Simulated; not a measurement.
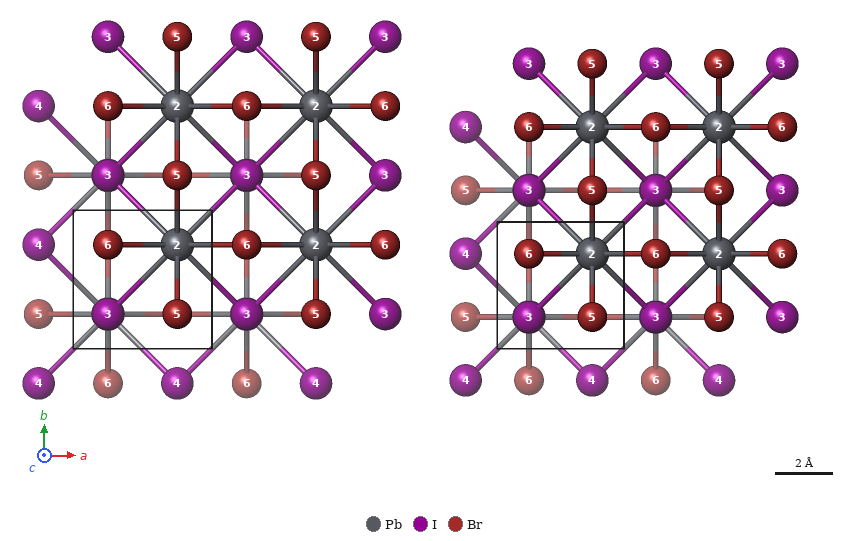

Two geometries of a crystal of PbIBr (a generated structure, set up in P4/nmm), drawn at one scale. One is the start of a relaxation, the other its converged end. Style: ball-and-stick. Shown: the cell of the calculation, repeated 2 × 2 × 1 with one cell outlined, along the c axis.

These are results of DFT, PAW plane waves, PBE, not measurements. Settings: plane-wave cutoff 420 eV; k-point mesh 4 × 4 × 2; occupations fermi dirac; smearing width 0.1 eV; no spin polarisation; cell and atoms relaxed; at most 40 steps.

> Which of the two is the end point?

The left one is the relaxed one. After 8 accepted moves (9 points after the start) the energy has fallen by 2.451 eV per cell of the calculation. Largest force component: 4.2 eV/Å at the start, 0.0031 eV/Å at the end. The pressure goes from 11.41 to 0.01 GPa. At 1 point the geometry stayed and the basis and grid were re-selected for the new cell (energy shift of 2.8 meV per cell of the calculation at most each time). The largest moves relative to the cell, 0.55 Å, are those of Pb atoms. Largest moves by element: Pb 0.55 Å, I 0.24 Å. Br stays in place. Cell: a = b 4.522 → 4.950 Å (+9.5 %), c 9.392 → 8.455 Å (−10.0 %). Volume +7.9 %. Near-neighbour distances that change, for instance: I–Pb 4.687 → 3.426 Å, Br–Pb 2.735 → 3.144 Å, Br–Br 3.198 → 3.500 Å, I–Pb 3.587 → 3.685 Å. New bonds form: I–Pb (4.69 → 3.43 Å). Among the angles between lasting bonds that change: Br–Pb–Br 111.5° → 103.9°, Pb–Br–Pb 111.5° → 103.9°, Pb–Br–Pb 108.5° → 112.3°. The space group stays P4/nmm (No. 129).

Cost: the run behind this (6 atoms in its input) took 39 s (wall time) on one thread of Intel Xeon 6975P-C (Granite Rapids). Command: `dft run input.yaml --threads 1 --pin off --max-ram 2560MiB --backend cpu --events-out ev --progress --plain --runs-dir out`. The host was shared, so the time is rough. The program was a development build.
